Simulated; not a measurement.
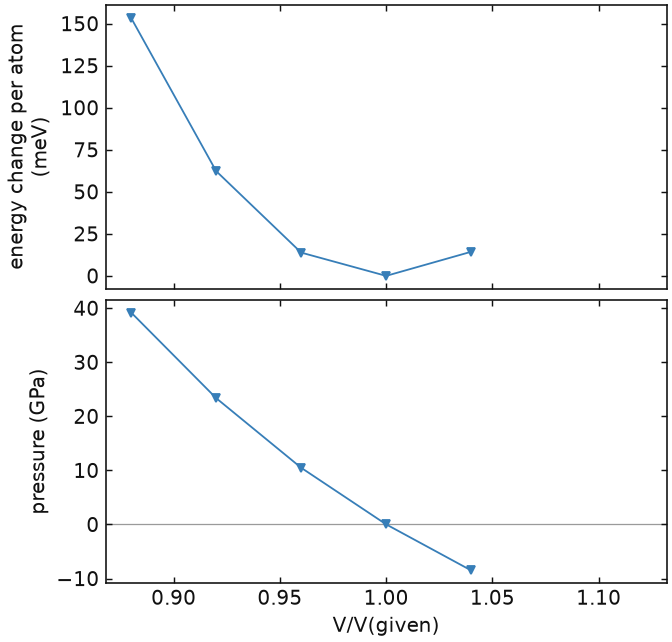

Plotted: energy change per atom and pressure against V/V(given) for Cr, space group P6_3/mmc (No. 194).

Starting cell:
```xyz
4
Lattice="2.5021 0.0000 0.0000 -1.2511 2.1669 0.0000 0.0000 0.0000 8.7878" Properties=species:S:1:pos:R:3 pbc="T T T"
Cr   -1.2511    2.1669    8.7878
Cr    0.0000    0.0000    4.3939
Cr    0.0000    1.4446    2.1969
Cr    1.2511    0.7223    6.5908
```

Computed with an electronic-structure code: plane-wave DFT, scalar-relativistic PAW made under PBE with cores redone for the functional, no dispersion; the given relaxed cell is scaled uniformly, energy at zero smearing counts from the unscaled cell, pressure at the given Fermi-Dirac smearing is positive in compression. Level: PBE, no spin polarisation.

- wave cutoff: 420 eV
- smearing width: 0.1 eV
- k mesh: 16×16×4

V(given) is 11.91 Å³/atom.

The points at V/V(given) 1.08 and 1.12 are left out of the plot. What values does the calculation give there?

```csv
V/V(given),energy change per atom (meV),pressure (GPa)
1.08,52,-15.42
1.12,107,-21.01
```

Limits of the calculation: held non-magnetic: a magnetic state may lie lower.

Timing: 7 timed runs behind this (PBE equation of state; inputs of 4 atoms) took 6.3 to 13 s of wall time each (median 11 s), on one thread (processor not recorded). The program was a development build.
